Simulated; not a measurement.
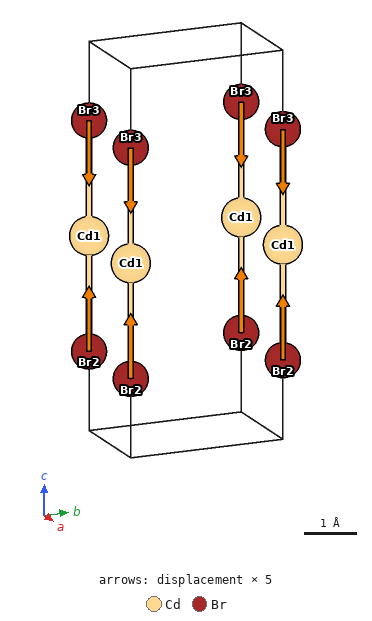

A relaxation of crystalline CdBr2 (a generated structure, set up in P6/mmm) (coarse preliminary run). The starting structure is drawn; orange arrows show the displacements (the part carried along by the change of the cell is left out), magnified 5 times.

A ball-and-stick model of the cell of the calculation, seen slightly off an axis.

Method: DFT PBE, scalar-relativistic, plane waves, PAW.

Input file:
```yaml
crystal:
  lattice:
    - [3.93229374, 0.0, 0.0]
    - [-1.96614687, 3.40546627, 0.0]
    - [0.0, 0.0, 7.56816788]
  atoms:
    - { symbol: Cd, position: [0.0, 0.0, 0.5] }
    - { symbol: Br, position: [0.0, 0.0, 0.20311527] }
    - { symbol: Br, position: [0.0, 0.0, 0.79688473] }
basis:
  ecutwfc: 420
kpoints:
  mp_grid: { grid: [6, 6, 2] }
hamiltonian:
  xc: pbe
scf:
  occupations: { method: gaussian, width: 0.1 }
  lower_state_search: "off"
output:
  forces: true
  stress: true
  eigenvalues: true
relax:
  adjacent_minimum: "off"
  f_tol: 0.04
  max_steps: 70
  cell: { stress_tol: 0.4 }
```

Run as
```bash
dft run input.yaml --threads 1 --pin off --max-ram 2048MiB --backend cpu --events-out ev --progress --plain --runs-dir out
```

Atoms of which element are displaced furthest, and by how much?

Answer. Bromine: up to 0.26 Å, against 0.00 Å for cadmium.

Describe the change and its energy.

Answer. The energy falls by 289 meV per atom in 10 accepted moves (12 points after the start). The largest force component goes from 1.9 to 0.002 eV/Å. Pressure: 9.04 GPa at the start and 0.13 GPa at the end. At 2 points the geometry stayed and the basis and grid were re-selected for the new cell (energy shift of 12.2 meV per atom at most each time). The largest moves relative to the cell, 0.26 Å, are those of Br2 and Br3. Br2 goes along +c. Cd stays in place. The volume changes by +93.4 %, with a = b 3.932 → 5.027 Å (+27.8 %), c 7.568 → 8.955 Å (+18.3 %). Some distances before and after: Br2–Br3 3.074 → 4.156 Å, Cd1–Br2 2.247 → 2.399 Å. The space group stays P6/mmm (No. 191).

The PBE cell relaxation behind this (3 atoms in its input) needed 36 s of wall time on one thread of Arm Neoverse V1, with a peak memory of 0.41 GiB. The host was shared, and the program was a development build.
